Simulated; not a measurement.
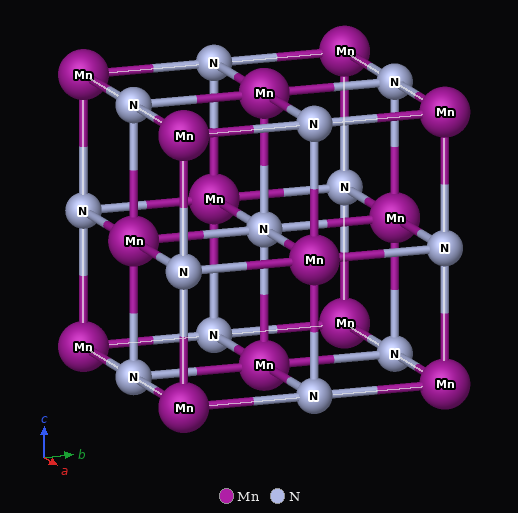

Drawn in the ball-and-stick manner and seen slightly off an axis. The frame is the conventional unit cell; atoms at its boundary are shown with their periodic copies. Cell: a = 4.20 Å, b = 4.20 Å, c = 4.20 Å, α = 90.00°, β = 90.00°, γ = 90.00°.

About the cell: it is a generated cell, made by putting these elements into a known structure type (the compound may or may not exist in this form), and it is unrelaxed. It was run through an electronic-structure code as a DFT input.

### Summary of the structure:

The structure is one of MnN. The lattice is face-centred cubic and the space group Fm-3m (No. 225). The arrangement is known as rock salt (NaCl type). The cell has 8 atoms, namely 4 Mn, 4 N. The neighbours of Mn are six N in an octahedral arrangement at about 2.1 Å. Each N atom is coordinated by six Mn in an octahedral arrangement at about 2.1 Å. Not all metal-metal contacts are counted. The bonds build a three-dimensional framework.

Electronic-structure method: DFT, PAW plane waves, r2SCAN. Parameters: 500 eV cutoff, k-points about 0.30 Å⁻¹ apart, Fermi-Dirac smearing of 0.1 eV, collinear spins.

### Which atoms carry magnetic moments in this run, and how do they order?

The state reached is antiferromagnetic. Sizes: Mn 3.3 μB; net moment 0.0 μB in the run's cell of 4 atoms.

### What is the electronic character?

A metal: bands cross the Fermi level.

### How are the electrons shared out in a Bader analysis?

Mn +1.54 e; N -1.54 e.

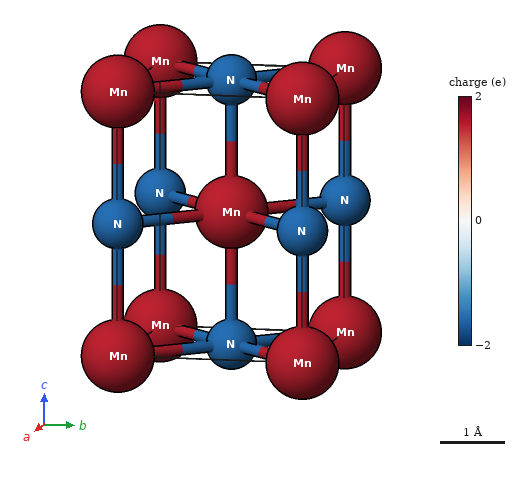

The atoms coloured by those charges. The run's cell of 4 atoms is drawn, so axes and origin can differ from the first picture.

### Has the structure come to rest?

No. All forces vanish to within 0.01 eV/Å. The pressure is -0.7 GPa. The stress isn't hydrostatic: its largest component is 3.6 GPa in size.

Run time: the run behind this (4 atoms in its input) took 76 s (wall time) on one thread (processor not recorded). The program was a development build.
